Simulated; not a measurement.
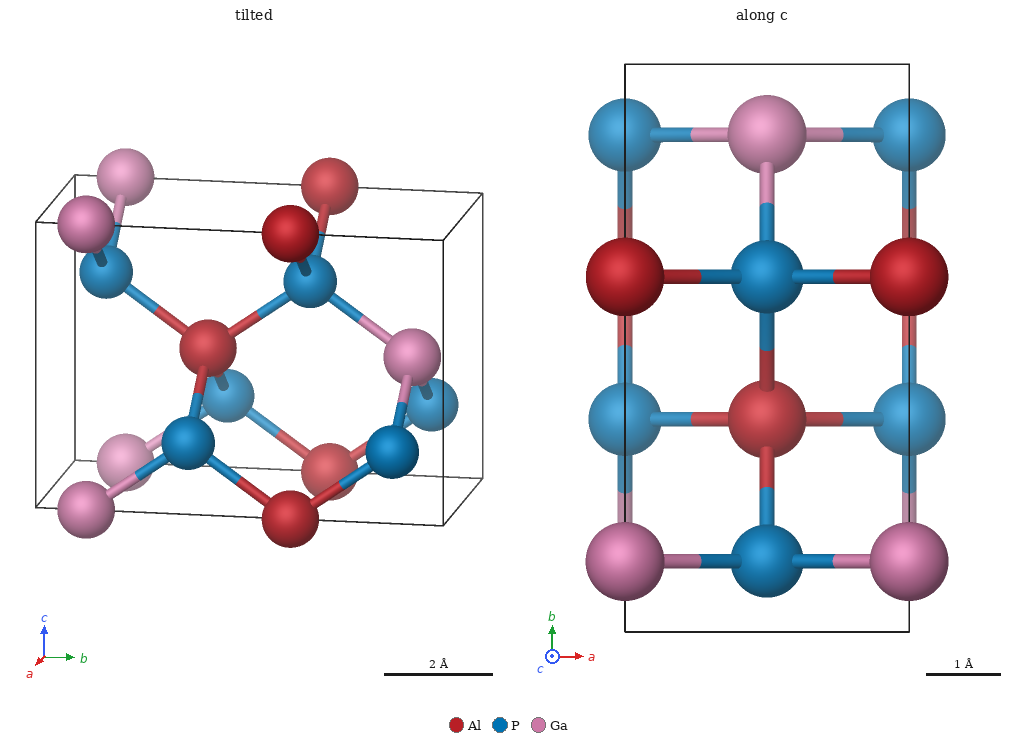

Ball-and-stick representation of a periodic structure, projected slightly off an axis and along the c axis. One conventional unit cell is framed, with atoms on its boundary repeated.

AlGaP2, space group Pmn2_1 (No. 31), a = 3.87 Å, b = 7.73 Å, c = 5.46 Å, α = 90.00°, β = 90.00°, γ = 90.00°.

Theory: DFT, PBE, plane waves, PAW. Numerical settings: 420 eV cutoff, k-points on a 6×4×6 grid, Fermi-Dirac smearing of 0.02 eV, no spin polarisation.

> Predict the gap.

A semiconductor at this level, with a gap of 1.60 eV, direct.

> What is the pressure at this volume?

The computed pressure is 1.9 GPa (compressed: it would expand).

Origin of the cell: a structure type filled with these elements by a generator (whether the compound takes this form wasn't checked). Earlier steps of the study, as a rule a relaxation of our own, may have changed the cell and positions, so they can lie some per cent off the listed ones. The program was used for an electronic-structure calculation on it.

Cost: the PBE band structure behind this (8 atoms in its input) took 13 s on 4 threads of Arm Neoverse V2, with a peak memory of 0.65 GiB. Command: `dft run input.yaml --threads 4 --pin off --max-ram 6451MiB --backend cpu --events-out ev --progress --plain --runs-dir out`. The host was shared, so the time is rough. The program was a development build.
